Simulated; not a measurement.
**Band-structure calculation, with input and output: MgS**

The run: band-structure calculation of MgS (2 atoms in the cell). Method and program: DFT, r2SCAN, plane waves, PAW, no spin polarisation.

The structure was built on a prototype by a generator. The geometry comes from this level: r2SCAN (a point of a series of strains). It belongs to a series of runs on one base structure; here: uniaxial_z strain +4.0%. Figures and captions count atoms from 1; the log counts them from 0 in places.

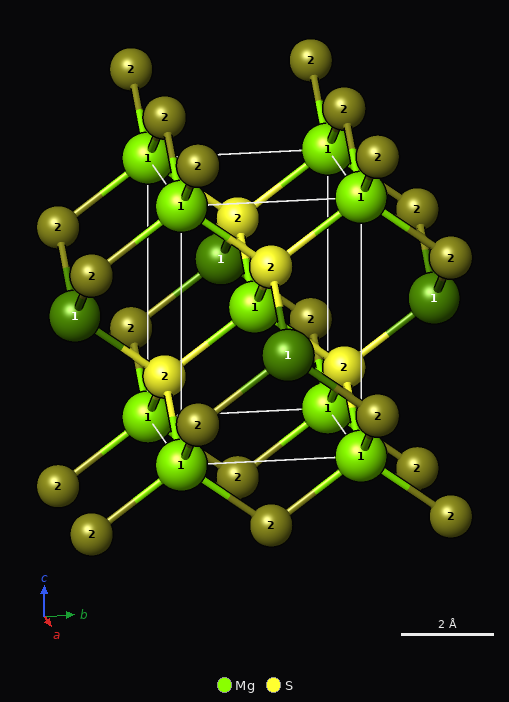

*The structure as given in the input (ball-and-stick view of the cell 2 times as large as that of the calculation, set on its symmetry axes, seen slightly off an axis; neighbours outside the cell are drawn fainter; atoms are numbered from 1 in the order of the input). An atom can appear more than once, as a periodic image.*

**The input**
```yaml
crystal:
  lattice:
    - [0.0, 2.8308768412, 2.9441119149]
    - [2.8308768412, 0.0, 2.9441119149]
    - [2.8308768412, 2.8308768412, 0.0]
  atoms:
    - { symbol: Mg, position: [0.0, 0.0, 0.0] }
    - { symbol: S, position: [0.25, 0.25, 0.25] }
kpoints:
  mp_grid: { grid: [8, 8, 8] }
  band_path:
    path:
      - [0.0, 0.0, 0.0]
      - [-0.5, -0.5, 0.0]
      - [-0.375, -0.375, 0.25]
      - [-0.375, 0.0, 0.375]
      - [0.0, 0.0, 0.5]
      - [-0.5, -0.25, 0.25]
    npoints: 1
hamiltonian:
  xc: r2scan
scf:
  occupations: { method: fixed }
  n_extra_bands: 4
output:
  forces: true
  stress: true
  eigenvalues: true
  write_density: true
  write_potential: true
  elf: true
  volumetric_format: npy
```

Machine: 2 threads of AMD EPYC (Zen 3), 144 GiB of memory available, shared host.

Launch command:
```bash
dft run input.yaml --threads 2 --pin off --max-ram 20275MiB --backend cpu --events-out ev --progress --plain --runs-dir out
```

**Output**
```
scf.n_extra_bands = 4 over 8 filled bands (N_el = 16.0): the run solves 12 bands
Engine: dft, x86_64-unknown-linux-gnu
Pseudopotentials: kind: paw
Pseudopotential: Mg, paw, valence charge 10, recommended cutoff 500 eV (meta_gga), Mg.paw
Pseudopotential: S, paw, valence charge 6, recommended cutoff 500 eV (meta_gga), S.paw
Functional definition: r2SCAN
  parameter k0 = 0.174
  parameter k1 = 0.065
  parameter a1 = 4.9479
  exchange = r2scan_x(k0 = k0, k1 = k1, a1 = a1)
  correlation = r2scan_c
Crystal: 2 atoms, lattice volume = 47.187 Å³
Basis set: ecut = 500 eV, 1211 PW (Γ), exchange–correlation on 120×120×120 points (64 copies of the dense FFT grid, shifted against one another)
Bands: 12, of which v1, the nominal top of the filled ones, is band 8 counted from 1 (7 counted from 0)
Symmetry: 8 space group operations
Space group: I-4m2 (ITA 119), of the structure as read, at distance tolerance 3.6e-5 Å
k-points: 59 of 512 (time reversal used)
Non-local potential: Mg, projectors of the file, l = 0: 3, l = 1: 2, l = 2: 1
Non-local potential: S, projectors of the file, l = 0: 2, l = 1: 2, l = 2: 2
PAW form: soft (Blöchl's): semilocal exchange-correlation on the pseudo side does not see the compensation charge
PAW frozen core: Mg, regenerated for the run's functional (the file was generated under x = pbe(κ = 0.804, μ = 0.2195149727645171), c = pbe(β = 0.06672455060314922))
PAW frozen core: S, regenerated for the run's functional (the file was generated under x = pbe(κ = 0.804, μ = 0.2195149727645171), c = pbe(β = 0.06672455060314922))
PAW one-centre angular grid: Mg, 302 points (default); XC on 224 Gauss nodes
PAW one-centre angular grid: S, 302 points (default); XC on 160 Gauss nodes
Initial density: superposition of atomic densities (neutral atoms: chi_scale 0, normalization atom), corrected by the library's trained network
Initial wavefunctions: pseudopotential atomic-orbital guess
Functional: x = r2scan, c = r2scan; τ floored in thin density (d = 2e-4 eV/Å³)
SCF iter   1: F=—  HF=-2835.472585 eV  |F-HF|=—  |Δ(HF+E_count)|=         —  Δρ=6.09e-3  dr2=6.77e-3  dr2_τ=5.95e-3  ethr=1.77e-3  ⟨swp⟩=4.7  Hψ=3937  notcnv=0  defer=113
preconditioner: auto → none  [insulator: Δε(μ)=3.862 eV  Ē_g=11.723 eV  n_scr=14 (ndim 8)  ℏωp=15.3 eV  f_vac=0.024  ε∞_Penn≈2.7]
SCF iter   2: F=—  HF=-2835.496346 eV  |F-HF|=—  |Δ(HF+E_count)|=   2.38e-2  Δρ=2.36e-3  dr2=1.73e-3  dr2_τ=5.04e-5  ethr=4.23e-5  ⟨swp⟩=2.5  Hψ=1806  notcnv=0  defer=118
SCF iter   3: F=—  HF=-2835.496537 eV  |F-HF|=—  |Δ(HF+E_count)|=   1.91e-4  Δρ=6.00e-4  dr2=1.26e-4  dr2_τ=9.64e-6  ethr=1.08e-5  ⟨swp⟩=3.0  Hψ=1301  notcnv=0  defer=118
SCF iter   4: F=—  HF=-2835.496526 eV  |F-HF|=—  |Δ(HF+E_count)|=   1.15e-5  Δρ=1.03e-4  dr2=3.57e-6  dr2_τ=7.55e-7  ethr=7.87e-7  ⟨swp⟩=2.0  Hψ=946  notcnv=0  defer=117
SCF iter   5: F=—  HF=-2835.496526 eV  |F-HF|=—  |Δ(HF+E_count)|=   1.46e-7  Δρ=2.12e-5  dr2=1.06e-7  dr2_τ=5.21e-9  ethr=2.23e-8  ⟨swp⟩=2.5  Hψ=1081  notcnv=0  defer=3
SCF iter   6: F=-2835.496526 eV  HF=-2835.496526 eV  |F-HF|=1.16e-9  |Δ(HF+E_count)|=   6.18e-8  Δρ=2.25e-6  dr2=3.26e-9  dr2_τ=1.30e-10  ethr=6.25e-10  ⟨swp⟩=10.0  Hψ=4854  notcnv=0
SCF 1 converged in 6 iterations: F = -2835.496526 eV  dr2 = 3.26e-9
  greatest PAW one-centre occupation: 1.000 electrons in one spin orbital (limit 2), on the Mg atom at site 0 (counted from 0), in its partial waves of l = 0
NSCF: frozen V_eff on 6 k-points
SCF converged after 6 iterations
Free energy (F): -2835.496526 eV
Harris-Foulkes:  -2835.496526 eV  (|F-HF|=1.16e-9)
Internal energy: -2835.496526 eV  (E = F + TS)
E sigma→0 (E₀):  -2835.496526 eV
Fermi energy:    2.563514 eV
--- Per-component energies (eV) ---
  E_band       = -393.196227
  E_kinetic    = 182.578650
  E_local      = -1902.006728  (includes V_loc(G=0)·N_el)
  E_nonlocal   = 123.650429
  E_hartree    = 689.527849
  E_xc         = -119.545814
  E_vxc        = -134.826663  (∫ρ·V_xc dr)
  E_paw        = -905.958838  (= ΣΔE_a)
  E_vpaw       = -48.768919  (= ΣTr[D̂ρ^β])
  E_aug_tail   = -0.000000  (compensation charges beyond the density's cutoff)
  E_vtau       = 7.121860  (kinetic-family band-sum trace: ∫τ·v_τ [+ j·A + Jᵃ·Aᵃ] dr)
  E_ewald      = -903.606099
  E_core_change = -0.135975  (= ΣΔE_core)
  E_smearing   = -0.000000  (= −TS)
  E_closure    = 0.000000  (closes the sum)
  Σ components = -2835.496526   (vs F -2835.496526, Δ=0.00e0)
--- Forces (eV/Å), atoms counted from 1 ---
  atom   1  Mg    -0.00000000     0.00000000     0.00000000
  atom   2  S      0.00000000     0.00000000     0.00000000
  max |Σ_I F_I| component: 1.67e-16 eV/Å
--- Stress (GPa, compression-positive) ---
       -1.834119      -0.000000       0.000000
        0.000000      -1.834119      -0.000000
        0.000000      -0.000000      -2.939030
  P = ⅓ Tr σ = -2.2024 GPa (-22.024 kbar)
--- Band table (eV; the first three rows and the last of 59) ---
  k-point 0: bands = ["-74.1315", "-39.2342", "-39.2342", "-39.2250", "-9.0864", "2.4499", "2.5635", "2.5635", "6.4545", "10.9957", "11.0172", "11.0172"]
  k-point 1: bands = ["-74.1315", "-39.2345", "-39.2343", "-39.2251", "-9.0027", "1.8878", "2.4288", "2.5222", "7.0875", "10.8067", "11.1671", "11.2085"]
  k-point 2: bands = ["-74.1315", "-39.2351", "-39.2344", "-39.2254", "-8.7873", "0.7590", "2.2865", "2.4283", "7.9664", "10.7545", "11.1314", "11.3360"]
  k-point 58: bands = ["-74.1314", "-39.2350", "-39.2350", "-39.2271", "-8.2753", "-0.2974", "1.6489", "1.6489", "6.9361", "8.9223", "13.9492", "15.5957"]
```

**File bands.tsv**
```
# k_distance	band_0	band_1	band_2	band_3	band_4	band_5	band_6	band_7	band_8	band_9	band_10	band_11
# fermi_ev = 2.563514
# lock_threshold_ev = 1e-6
# [0, 0, 0] at k_distance = 0.000000
# [-0.5, -0.5, 0] at k_distance = 1.067077
# [-0.375, -0.375, 0.25] at k_distance = 1.459436
# [-0.375, 0, 0.375] at k_distance = 2.134736
# [0, 0, 0.5] at k_distance = 2.810036
# [-0.5, -0.25, 0.25] at k_distance = 3.579812
# levels_relative_to = fermi_ev
# free_energy_ev = -2835.496526
# largest_residual_norms_ev = 4.248e-4 5.782e-4 5.319e-4 5.526e-4 2.790e-3 1.154e-3 6.972e-4 1.255e-3 1.713e-3 1.267e-3 1.534e-3 1.874e-3
0.000000	-76.695006	-41.797764	-41.797764	-41.788512	-11.649908	-0.113614	0.000000	0.000000	3.890951	8.432210	8.453699	8.453699
1.067077	-76.694907	-41.798499	-41.798499	-41.790659	-10.838771	-2.860887	-0.914583	-0.914583	4.372600	6.358803	11.385677	13.032172
1.459436	-76.694913	-41.799075	-41.798357	-41.790264	-10.833993	-2.511071	-1.807415	-0.701976	5.379755	7.648719	9.806062	10.736919
2.134736	-76.694905	-41.799661	-41.798861	-41.789425	-10.798263	-2.370171	-1.846420	-0.884153	5.210044	7.333371	10.147999	10.532807
2.810036	-76.694934	-41.799546	-41.798061	-41.789370	-11.005433	-3.049677	-0.456119	-0.256006	5.588860	7.949043	8.286468	9.030839
3.579812	-76.694910	-41.799268	-41.798649	-41.789963	-10.799199	-2.256123	-1.785541	-1.294480	5.995879	8.367095	8.828439	9.192650
```

**File rho_z.tsv**
```
# z_ang	rho[e/angstrom^3]
# format = dft-planar-average/11
# lattice	0.000000000	2.830876841	2.944111915
# lattice	2.830876841	0.000000000	2.944111915
# lattice	2.830876841	2.830876841	0.000000000
# sites	2
# site	12	0.000000000	0.000000000	0.000000000
# site	16	1.415438421	1.415438421	1.472055957
0.000000	1.060388e0
0.133449	1.016293e0
0.266898	8.497221e-1
0.400346	6.446938e-1
0.533795	4.777688e-1
0.667244	3.784923e-1
0.800693	3.323555e-1
0.934142	3.117439e-1
1.067591	2.997735e-1
1.201039	2.908150e-1
1.334488	2.813342e-1
1.467937	2.670069e-1
1.601386	2.451314e-1
1.734835	2.162455e-1
1.868283	1.836882e-1
2.001732	1.516558e-1
2.135181	1.233034e-1
2.268630	1.000820e-1
2.402079	8.201580e-2
2.535527	6.854112e-2
2.668976	5.910281e-2
2.802425	5.350246e-2
2.935874	5.227039e-2
3.069323	5.711485e-2
3.202772	7.538974e-2
3.336220	1.285205e-1
3.469669	2.492159e-1
3.603118	4.549118e-1
3.736567	7.146410e-1
3.870016	9.464820e-1
```

**File v_z.tsv**
```
# z_ang	v_es[eV]	v_tot[eV]
# format = dft-planar-average/11
# xc	r2scan
# density_cutoff_ev	2000
# datasets	Mg=:simpson_from_first_knot:soft:shift=0	S=:simpson_from_first_knot:soft:shift=0
# lattice	0.000000000	2.830876841	2.944111915
# lattice	2.830876841	0.000000000	2.944111915
# lattice	2.830876841	2.830876841	0.000000000
# sites	2
# site	12	0.000000000	0.000000000	0.000000000
# site	16	1.415438421	1.415438421	1.472055957
0.000000	-2.684174e0	-1.254128e1
0.133449	-3.245611e0	-1.356204e1
0.266898	-3.516067e0	-1.420311e1
0.400346	-3.428992e0	-1.434267e1
0.533795	-2.983822e0	-1.394801e1
0.667244	-2.314700e0	-1.326082e1
0.800693	-1.611254e0	-1.249692e1
0.934142	-9.801796e-1	-1.180764e1
1.067591	-3.979916e-1	-1.110230e1
1.201039	2.225133e-1	-1.021181e1
1.334488	9.630219e-1	-9.115559e0
1.467937	1.894044e0	-7.787924e0
1.601386	3.053911e0	-6.211860e0
1.734835	4.360491e0	-4.430217e0
1.868283	5.598640e0	-2.702861e0
2.001732	6.550343e0	-1.255892e0
2.135181	7.125432e0	-1.925621e-1
2.268630	7.384284e0	4.565485e-1
2.402079	7.417085e0	8.653860e-1
2.535527	7.268194e0	9.921669e-1
2.668976	6.966041e0	9.477463e-1
2.802425	6.535657e0	8.877727e-1
2.935874	6.000240e0	4.355642e-1
3.069323	5.337970e0	-3.868593e-1
3.202772	4.477022e0	-1.499955e0
3.336220	3.361146e0	-3.189213e0
3.469669	2.020918e0	-5.276606e0
3.603118	5.877652e-1	-7.475221e0
3.736567	-7.577380e-1	-9.519411e0
3.870016	-1.861955e0	-1.118823e1
```

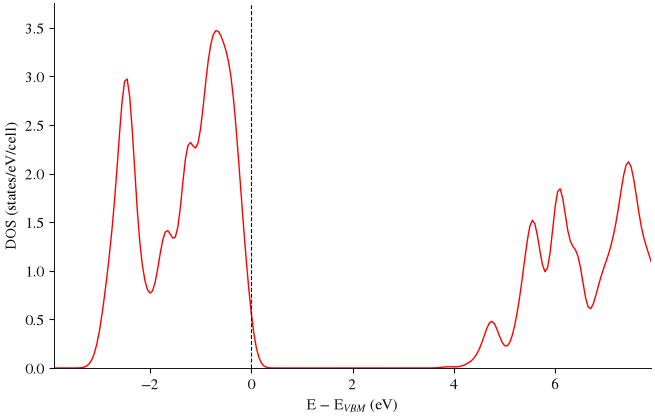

*Density of states (the curve is built from the levels of the k mesh with Gaussians 0.3 eV wide, which also blur the band edges), with energies from the valence-band top.*

There is a gap of 3.89 eV on the k-point mesh. Small ripples come from the finite k-point mesh.

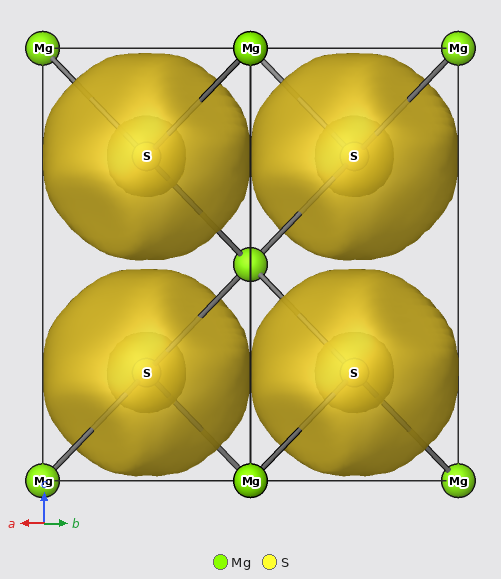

*Isosurface of the ELF at 0.7 (yellow), seen along [110]. Only the valence region is drawn (cores and ρ < 0.01 e/Å³ removed). Sticks mark near contacts. The outline is the cell set on symmetry axes.*

Values along some short contacts: Mg–S (2.48 Å): the ELF is about 0.85 at the midpoint. The fields are those of the smooth PAW valence density.

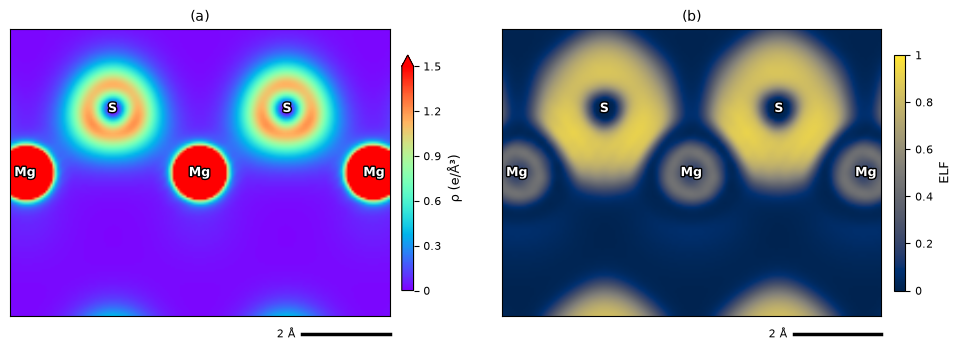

*(a) valence pseudo-density; (b) electron localisation function on the (010) plane of the conventional cell.*

Mg–S (2.48 Å): ρ is about 0.36 e/Å³ halfway; the ELF is about 0.85 at the midpoint. Away from the nuclei the density in this plane falls to 0.01 e/Å³ at its lowest.

**Summary**

- outcome: converged
- space group (tolerance 0.01 Å): I-4m2 (119)
- electrons treated: 16
- free energy: −2835.4965 eV
- Fermi energy: 2.564 eV
- gap on the k-point mesh: 3.89 eV
- pressure: −2.20 GPa
- largest force (length of the vector): under 0.001 eV/Å
- wall time: 3.9 s (CPU time 6.8 s)
- peak memory: 0.66 GiB
